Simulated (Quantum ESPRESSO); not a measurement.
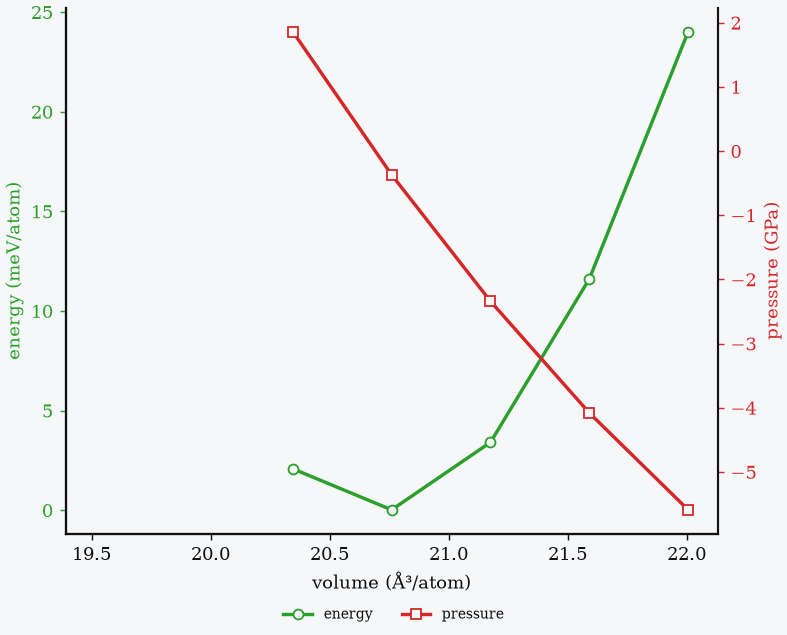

The picture above shows the energy and pressure against volume for Au, space group Pm-3m (No. 221).

Cell as given: a = 2.748 Å, b = 2.748 Å, c = 2.748 Å, α = 90.00°, β = 90.00°, γ = 90.00°; 1 atom.

Computed with Quantum ESPRESSO 7.5: plane-wave DFT, no spin polarisation; energies at scaled volumes of the given cell, shape and fractions fixed, counted from the fit's minimum, third-order Birch-Murnaghan fit. Level: PBE.

- k mesh: 10×10×10
- occupations: Fermi–Dirac
- smearing width: 0.05 eV
- potentials: SSSP 1.3 efficiency PBE
- wave cutoff: 816.3 eV
- density cutoff: 3265 eV

The points at volume 19.52 Å³/atom and 19.93 Å³/atom are left out of the plot. What values does the calculation give there?

| volume (Å³/atom) | energy (meV/atom) | pressure (GPa) |
| --- | --- | --- |
| 19.52 | 24.99 | 7.02 |
| 19.93 | 10.20 | 4.31 |

Note: spin-orbit coupling left out, heavy elements.

Cost: the PBE equation of state behind this took 76 s on one thread of Arm Neoverse V1. The command was `OMP_NUM_THREADS=1 pw.x -in pw.in > pw.out`. The host was shared with other jobs, which can slow a run.
